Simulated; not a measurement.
**Band-structure calculation of NaInSe$_{2}$ (part 2 of 2)**

Continued. System: NaInSe$_{2}$ (4 atoms in the cell). Method: DFT, r2SCAN, plane waves, PAW, no spin polarisation; cutoff 500 eV, 8×8×8 k-mesh, fixed occupations. The structure was built on a prototype by a generator; it need not be a known phase. The geometry comes from this level: r2SCAN (a point of a series of strains). It belongs to a series of runs on one base structure; here: epitaxial_xy strain -0.4%.

Geometry of the input (Å; fractional positions):
```
1.9906  1.1493  6.9769
-1.9906  1.1493  6.9769
0.0000  -2.2985  6.9769
Na 1.0000  0.0000  -0.0000
In 0.5000  0.5000  0.5000
Se 0.2406  0.2406  0.2406
Se 0.7594  0.7594  0.7594
```

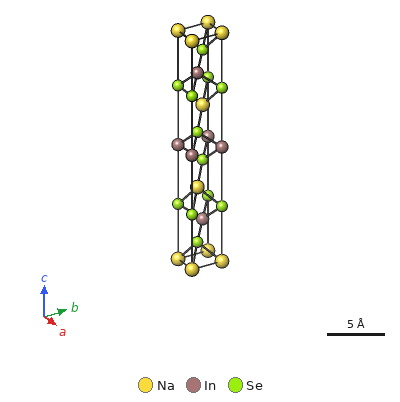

Fig. 1: The input geometry (ball-and-stick view of the cell 3 times as large as that of the calculation, set on its symmetry axes, seen slightly off an axis).

What the program printed, continued:
```
  k-point 0: bands = ["-46.7105", "-40.3545", "-40.3545", "-40.3545", "-40.3545", "-40.3402", "-40.3402", "-40.3399", "-40.3399", "-40.3321", "-40.3320", "-17.1267", "-17.1216", "-17.1216", "-7.7576", "-7.7576", "-7.6996", "-7.6564", "-7.6564", "-6.5392", "-5.4901", "1.8988", "6.1811", "6.3409", "6.3409", "6.5124", "6.5124", "8.3850", "10.6705", "12.6962", "12.6962", "13.8276"]
  k-point 1: bands = ["-46.7104", "-40.3545", "-40.3545", "-40.3545", "-40.3545", "-40.3402", "-40.3402", "-40.3399", "-40.3399", "-40.3321", "-40.3320", "-17.1261", "-17.1239", "-17.1221", "-7.8106", "-7.7495", "-7.6898", "-7.6651", "-7.6546", "-6.4213", "-5.3598", "1.9809", "5.2491", "5.8750", "5.9753", "6.1583", "6.5798", "9.2871", "11.3061", "12.0683", "13.0551", "14.3518"]
  k-point 2: bands = ["-46.7103", "-40.3545", "-40.3545", "-40.3543", "-40.3543", "-40.3402", "-40.3402", "-40.3400", "-40.3399", "-40.3320", "-40.3319", "-17.1296", "-17.1246", "-17.1234", "-7.9333", "-7.7351", "-7.6850", "-7.6592", "-7.6449", "-6.0885", "-5.0687", "2.0416", "3.9611", "4.7440", "5.4353", "6.0439", "6.4770", "9.6348", "11.4136", "13.0278", "13.7052", "13.8055"]
  k-point 64: bands = ["-46.7105", "-40.3545", "-40.3545", "-40.3545", "-40.3545", "-40.3402", "-40.3402", "-40.3399", "-40.3399", "-40.3321", "-40.3320", "-17.1268", "-17.1216", "-17.1216", "-7.7576", "-7.7576", "-7.6997", "-7.6564", "-7.6564", "-6.4431", "-5.6364", "2.5106", "4.7417", "6.2548", "6.2548", "6.5993", "6.5993", "9.6805", "10.7320", "12.7602", "12.7602", "13.5486"]
```

File bands.tsv:
```
# k_distance	band_0	band_1	band_2	band_3	band_4	band_5	band_6	band_7	band_8	band_9	band_10	band_11	band_12	band_13	band_14	band_15	band_16	band_17	band_18	band_19	band_20	band_21	band_22	band_23	band_24	band_25	band_26	band_27	band_28	band_29	band_30	band_31
# fermi_ev = 6.667815
# lock_threshold_ev = 1e-6
# [0, 0, 0] at k_distance = 0.000000
# [0.5, 0.5, 0.5] at k_distance = 0.450284
# [0.8150098334, 0.1849901666, 0.5] at k_distance = 1.444608
# [0.5, -0.1849901666, 0.1849901666] at k_distance = 1.761072
# [0.5, 0, 0] at k_distance = 2.344991
# [0.3424950833, -0.3424950833, 0] at k_distance = 2.906542
# [0.6575049167, 0, 0.3424950833] at k_distance = 3.210882
# [0.5, 0, 0.5] at k_distance = 3.708044
# [0.257812, 0.385417, 0.385417] at k_distance = 4.755102
# [0, 0.5, 0.5] at k_distance = 5.433809
# levels_relative_to = fermi_ev
# free_energy_ev = -18060.730554
# largest_residual_norms_ev = 8.920e-4 3.967e-4 2.965e-4 4.476e-4 4.096e-4 4.646e-4 4.644e-4 2.995e-4 4.112e-4 3.200e-4 3.905e-4 8.293e-4 7.876e-4 7.768e-4 3.515e-4 3.530e-4 1.178e-3 1.050e-3 1.053e-3 5.081e-4 5.252e-4 1.716e-3 1.599e-3 1.725e-3 1.305e-3 1.787e-3 2.252e-3 2.021e-3 9.340e-4 8.038e-4 3.253e-3 1.409e-3
0.000000	-53.378309	-47.022334	-47.022334	-47.022326	-47.022326	-47.008060	-47.008060	-47.007704	-47.007704	-46.999903	-46.999800	-23.794523	-23.789398	-23.789398	-14.425452	-14.425452	-14.367423	-14.324218	-14.324218	-13.206968	-12.157887	-4.769059	-0.486753	-0.326938	-0.326938	-0.155461	-0.155461	1.717144	4.002665	6.028409	6.028409	7.159818
0.450284	-53.378306	-47.022330	-47.022330	-47.022330	-47.022330	-47.008044	-47.008044	-47.007720	-47.007720	-46.999884	-46.999819	-23.794590	-23.789399	-23.789399	-14.425417	-14.425417	-14.367467	-14.324207	-14.324207	-13.110883	-12.304210	-4.157201	-1.926139	-0.412974	-0.412974	-0.068478	-0.068478	3.012686	4.064164	6.092411	6.092411	6.880759
1.444608	-53.377819	-47.022171	-47.022104	-47.022088	-47.022060	-47.008155	-47.007962	-47.007929	-47.007734	-46.999636	-46.999632	-23.801176	-23.799408	-23.789845	-14.626579	-14.578715	-14.328617	-14.319462	-14.301518	-11.673104	-11.550898	-5.291052	-3.322026	-3.077039	-2.580752	-0.928178	-0.869479	2.715116	5.229823	6.453248	7.529230	7.914096
1.761072	-53.377819	-47.022171	-47.022104	-47.022088	-47.022060	-47.008155	-47.007962	-47.007929	-47.007734	-46.999636	-46.999632	-23.801176	-23.799408	-23.789845	-14.626579	-14.578715	-14.328617	-14.319462	-14.301518	-11.673104	-11.550898	-5.291052	-3.322026	-3.077039	-2.580752	-0.928178	-0.869479	2.715116	5.229823	6.453248	7.529230	7.914096
2.344991	-53.377870	-47.022347	-47.022252	-47.021973	-47.021948	-47.008079	-47.008045	-47.007882	-47.007746	-46.999666	-46.999647	-23.805334	-23.792972	-23.790311	-14.750870	-14.395803	-14.367486	-14.297258	-14.284792	-12.099713	-11.415921	-5.303937	-3.726166	-2.159715	-1.801013	-1.192570	-0.400123	2.121265	4.851606	6.471137	6.787258	7.314539
2.906542	-53.377819	-47.022162	-47.022102	-47.022087	-47.022068	-47.008156	-47.007957	-47.007934	-47.007734	-46.999635	-46.999631	-23.800798	-23.799865	-23.789828	-14.616048	-14.590684	-14.326425	-14.320947	-14.302041	-11.640623	-11.574048	-5.289230	-3.204952	-3.187899	-2.627297	-0.944385	-0.877445	2.739932	5.555672	6.066803	7.462005	7.911569
3.210882	-53.377819	-47.022162	-47.022102	-47.022087	-47.022068	-47.008156	-47.007957	-47.007934	-47.007734	-46.999635	-46.999631	-23.800798	-23.799865	-23.789828	-14.616048	-14.590684	-14.326425	-14.320947	-14.302041	-11.640623	-11.574048	-5.289230	-3.204952	-3.187899	-2.627297	-0.944385	-0.877445	2.739932	5.555672	6.066803	7.462005	7.911569
3.708044	-53.377872	-47.022342	-47.022258	-47.021972	-47.021950	-47.008079	-47.008068	-47.007883	-47.007723	-46.999672	-46.999639	-23.805327	-23.792971	-23.790310	-14.750519	-14.395779	-14.367546	-14.297197	-14.284792	-12.117880	-11.385766	-5.430558	-3.894939	-1.879083	-1.870223	-0.458932	-0.260720	1.480222	4.257731	5.447024	6.213487	6.678102
4.755102	-53.378241	-47.022334	-47.022317	-47.022278	-47.022269	-47.008054	-47.008041	-47.007754	-47.007714	-46.999857	-46.999787	-23.793935	-23.791826	-23.789944	-14.481309	-14.416978	-14.357240	-14.333274	-14.322357	-13.018897	-12.121579	-4.333577	-1.829428	-0.996203	-0.772786	-0.651035	0.000071	3.188237	4.658975	5.700765	6.421068	7.074930
5.433809	-53.377872	-47.022342	-47.022258	-47.021972	-47.021950	-47.008079	-47.008068	-47.007883	-47.007723	-46.999672	-46.999639	-23.805327	-23.792971	-23.790310	-14.750519	-14.395779	-14.367546	-14.297197	-14.284792	-12.117880	-11.385766	-5.430558	-3.894939	-1.879083	-1.870223	-0.458932	-0.260721	1.480222	4.257731	5.447024	6.213487	6.678102
```

File rho_z.tsv:
```
# z_ang	rho[e/angstrom^3]
# format = dft-planar-average/11
# lattice	1.990563833	1.149252565	6.976908332
# lattice	-1.990563833	1.149252565	6.976908332
# lattice	0.000000000	-2.298505130	6.976908332
# sites	4
# site	11	1.990563833	1.149252565	6.976908332
# site	49	0.000000000	0.000000000	10.465362498
# site	34	0.000000000	0.000000000	5.036424765
# site	34	0.000000000	0.000000000	15.894300232
0.000000	5.692058e-1
0.244859	5.470795e-1
0.489718	4.950177e-1
0.734577	4.517247e-1
0.979436	4.642724e-1
1.224295	5.549464e-1
1.469155	6.860977e-1
1.714014	7.716421e-1
1.958873	7.514310e-1
2.203732	6.487337e-1
2.448591	5.387444e-1
2.693450	4.776833e-1
2.938309	4.733078e-1
3.183168	5.023322e-1
3.428027	5.356380e-1
3.672886	5.499400e-1
3.917745	5.356380e-1
4.162604	5.023322e-1
4.407464	4.733078e-1
4.652323	4.776833e-1
4.897182	5.387444e-1
5.142041	6.487337e-1
5.386900	7.514310e-1
5.631759	7.716421e-1
5.876618	6.860977e-1
6.121477	5.549464e-1
6.366336	4.642724e-1
6.611195	4.517247e-1
6.856054	4.950177e-1
7.100914	5.470795e-1
```

File v_z.tsv:
```
# z_ang	v_es[eV]	v_tot[eV]
# format = dft-planar-average/11
# xc	r2scan
# density_cutoff_ev	2000
# datasets	Na=:simpson_from_first_knot:soft:shift=0	In=:simpson_from_first_knot:soft:shift=0	Se=:simpson_from_first_knot:soft:shift=0
# lattice	1.990563833	1.149252565	6.976908332
# lattice	-1.990563833	1.149252565	6.976908332
# lattice	0.000000000	-2.298505130	6.976908332
# sites	4
# site	11	1.990563833	1.149252565	6.976908332
# site	49	0.000000000	0.000000000	10.465362498
# site	34	0.000000000	0.000000000	5.036424765
# site	34	0.000000000	0.000000000	15.894300232
0.000000	4.836723e0	-4.615105e0
0.244859	4.937908e0	-4.508564e0
0.489718	5.210891e0	-4.203387e0
0.734577	5.597667e0	-3.734491e0
0.979436	6.000093e0	-3.227064e0
1.224295	6.282146e0	-2.854016e0
1.469155	6.346514e0	-2.692516e0
1.714014	6.156386e0	-2.851109e0
1.958873	5.766047e0	-3.394457e0
2.203732	5.279220e0	-4.139794e0
2.448591	4.787188e0	-4.910724e0
2.693450	4.363074e0	-5.643865e0
2.938309	4.069542e0	-6.207514e0
3.183168	3.953398e0	-6.515607e0
3.428027	3.979287e0	-6.617611e0
3.672886	4.013509e0	-6.629494e0
3.917745	3.979287e0	-6.617611e0
4.162604	3.953398e0	-6.515607e0
4.407464	4.069542e0	-6.207514e0
4.652323	4.363074e0	-5.643865e0
4.897182	4.787188e0	-4.910724e0
5.142041	5.279220e0	-4.139794e0
5.386900	5.766047e0	-3.394457e0
5.631759	6.156386e0	-2.851109e0
5.876618	6.346514e0	-2.692516e0
6.121477	6.282146e0	-2.854016e0
6.366336	6.000093e0	-3.227064e0
6.611195	5.597667e0	-3.734491e0
6.856054	5.210891e0	-4.203387e0
7.100914	4.937908e0	-4.508564e0
```

Key numbers:

```tsv
quantity	value
outcome	converged
space group (tolerance 0.01 Å)	R-3m (166)
electrons treated	54
free energy	−18060.7306 eV
Fermi energy	6.668 eV
gap on the k-point mesh	1.48 eV
pressure	0.30 GPa
largest force (length of the vector)	under 0.001 eV/Å
hardware	4 threads of an x86-64 CPU, shared host
wall time	6.8 s (CPU time 24 s)
peak memory	0.79 GiB
```
